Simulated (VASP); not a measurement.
Input

```
SYSTEM = Si12H6C
ALGO = Fast
DIPOL = 0.5 0.5 0.516
EDIFF = 1E-6
ENCUT = 520
GGA = PE
IDIPOL = 3
ISIF = 2
ISMEAR = 0
LASPH = .True.
LCHARG = .True.
LDIPOL = .True.
LELF = .True.
LREAL = Auto
LVACPOTAV = .True.
LVHAR = .True.
LWAVE = .False.
NBANDS = 83
NELM = 100
PREC = Accurate
SIGMA = 0.05
```

Launched as:

```sh
cat potpaw_PBE.64/Si/POTCAR potpaw_PBE.64/H/POTCAR potpaw_PBE.64/C/POTCAR > POTCAR
mpirun -np 1 vasp_std > vasp.out
```

The calculation used Kohn-Sham DFT of a periodic cell, PBE, VASP PAW PBE potentials, recommended (VASP).

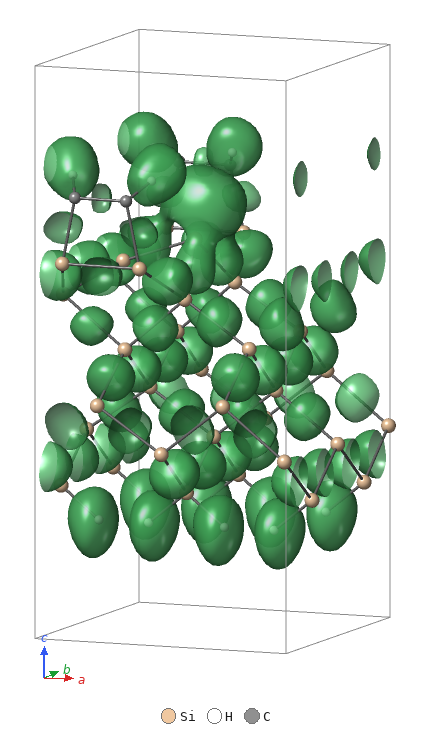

Si12H6C (slab). Isosurface of the electron localisation function at 0.8 (green), seen slightly off an axis. Only the valence region is drawn (cores and ρ < 0.01 e/Å³ removed). Sticks mark near contacts.

In a PAW calculation such maps are meaningful between the atoms, not at the nuclei.

What do the ELF domains correspond to?

At this value the surface marks out one region between bonded C–C atoms (shared pairs), two regions between bonded C–Si atoms (shared pairs), 39 regions between bonded Si–Si atoms (shared pairs), twelve regions around hydrogen nuclei and one region on Si in which the atom's valence shell and bonds are merged, counted in one cell of 38 atoms. Counts are for one cell; the picture repeats the cell along the surface.

Values along some short contacts:
C–H (1.10 Å): the ELF climbs to about 1 towards the hydrogen, as it does in any bond to H; an ordinary covalent bond to hydrogen. Si–H (1.48 Å): the ELF is about 1 at the midpoint (a covalent bond by its length).

Does the calculation make it a metal, or give it a gap?

It is gapped, with a Kohn–Sham gap of 0.78 eV on the k-point mesh (the band edges may lie off the mesh, which would make the gap smaller).

Timing: the PBE single point behind this (38 atoms in its input) took 18 min of wall time on one MPI rank of Intel Xeon 6975P-C (Granite Rapids). The host was shared with other jobs, which can slow a run.
